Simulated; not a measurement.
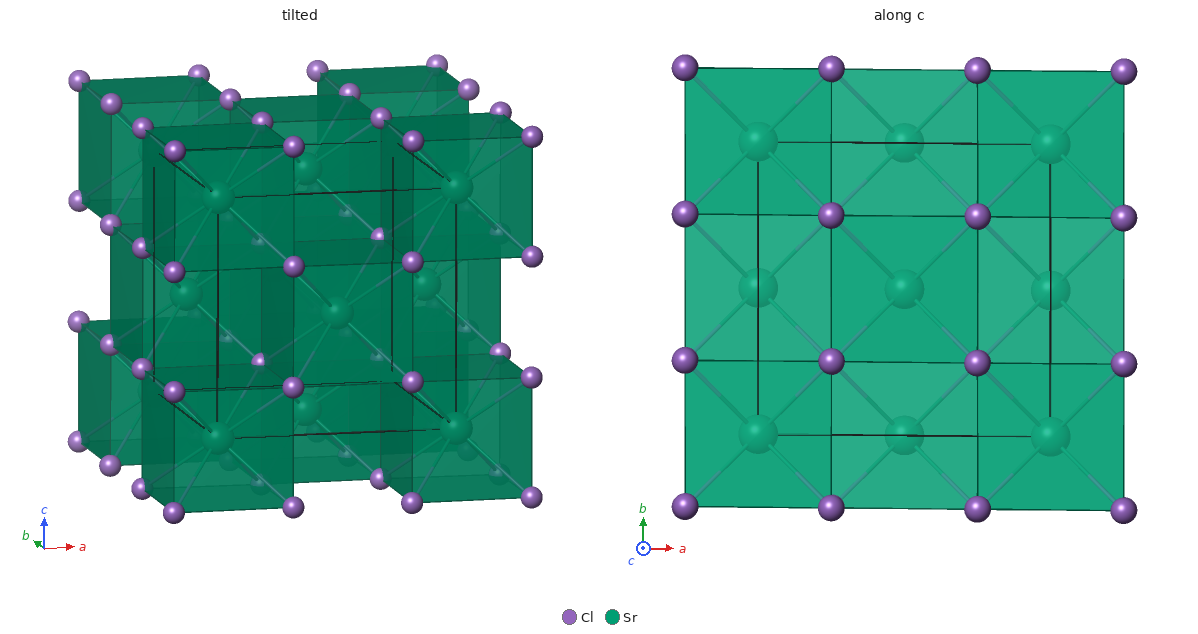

The crystal in a polyhedral representation, seen slightly off an axis and along the c axis. Atoms at the boundary of the drawn cell (a repeat of the simulation cell) (the box) are drawn once for each face, edge or corner they touch. A few atoms beyond the faces are included.

SrCl$_{2}$, a = 6.964 Å, b = 6.964 Å, c = 6.964 Å, α = 90.52°, β = 90.52°, γ = 90.52°. Strictly the space group is R-3m (No. 166, within 0.01 Å). It is a distorted form of a face-centred cubic structure, space group Fm-3m (No. 225) within 0.25 Å: fluorite (CaF₂ type). Starting structure: a structure type filled with these elements by a generator (whether the compound takes this form wasn't checked). The cell was then strained or its atoms displaced on purpose. It went into a calculation with the program.

This one geometry was computed with an electronic-structure code (DFT, plane waves, PAW) at three levels of theory: HSE06, PBE and r2SCAN. It was relaxed with r2SCAN and then strained.

### How does the band gap change with the level of theory?

PBE: a gap of 5.37 eV, indirect; r2SCAN: a gap of 5.99 eV, direct; HSE06: a gap of 6.65 eV, indirect.

### Collect the results in a table.

| level | cutoff (eV) | k-mesh of the run's cell | gap (eV) | pressure (GPa) |
| --- | --- | --- | --- | --- |
| HSE06 | 420 | 4×4×4 | 6.65 | 0.7 |
| PBE | 420 | 6×6×6 | 5.37 | 1.2 |
| r2SCAN | 500 | 6×6×6 | 5.99 | 0.5 |

Gaps are taken on the k-mesh, the band path or extra points of each run.

Wall times with 3 atoms in the input: PBE single point, 1 s; r2SCAN single point, 2.5 s; HSE06 single point, 20 s. They ran on 4 threads of Arm Neoverse V1. Launch command: `dft run input.yaml --threads 4 --pin off --max-ram 3686MiB --backend cpu --events-out ev --progress --plain --runs-dir out`. This isn't a like-for-like benchmark. The hosts were shared, so the times are rough. The program was a development build.
